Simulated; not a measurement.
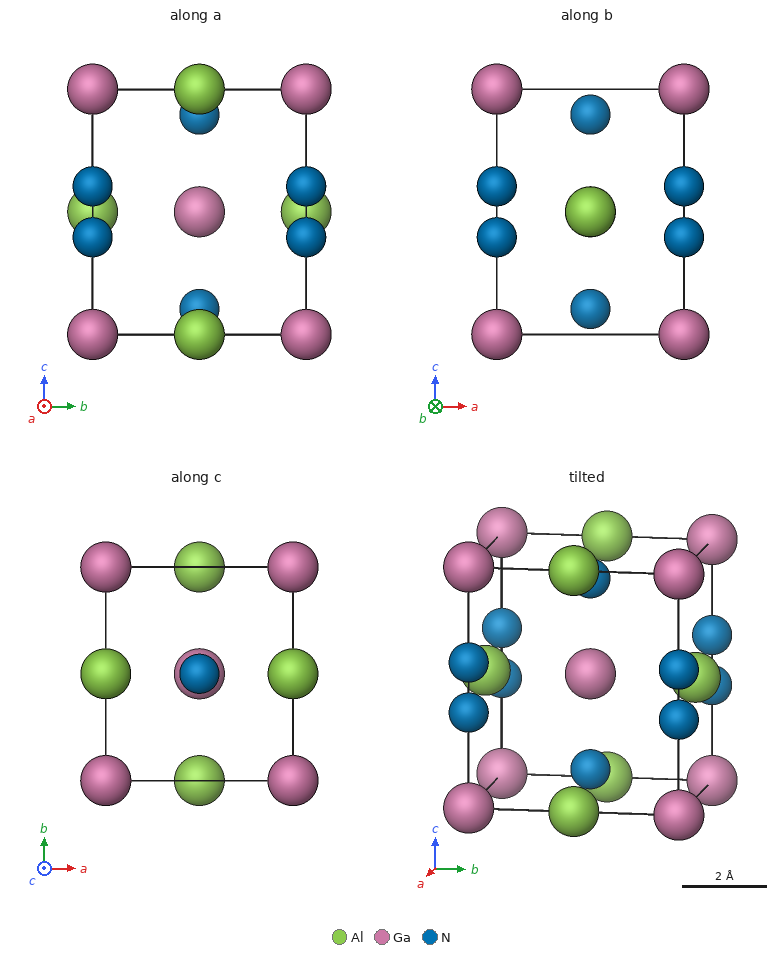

The image is a spheres-only drawing of a crystal, viewed along the a axis, along the b axis, along the c axis and slightly off an axis. The frame is the conventional unit cell; atoms at its boundary are shown with their periodic copies.

Lattice parameters: a = 4.459 Å, b = 5.086 Å, c = 5.842 Å, α = 90.00°, β = 90.00°, γ = 90.00°. Put a along x and b in the xy plane.

Set out the cell and atoms as a POSCAR file, with free fractional coordinates to two decimals.

Answer.
```
Al Ga N
1.0
     4.459    0.000    0.000
     0.000    5.086    0.000
     0.000    0.000    5.842
Al Ga N
2 2 4
Direct
  0.00 0.50 0.00
  0.50 0.00 0.50
  0.50 0.50 0.50
  0.00 0.00 0.00
  0.50 0.50 0.10
  0.50 0.50 0.90
  0.00 0.00 0.60
  0.00 0.00 0.40
```

The structure comes from a random cell made by a generator, so it need not be a real form of the compound. Earlier steps of the study, as a rule a relaxation of our own, may have changed the cell and positions, so they can lie some per cent off the listed ones. An electronic-structure calculation with the program was run on it.

Time and hardware: the PBE single point behind this (4 atoms in its input) took 5.8 s (wall time) on one thread of Intel Xeon 6975P-C (Granite Rapids), with a peak memory of 0.41 GiB. The host was shared with other jobs. The program was a development build.
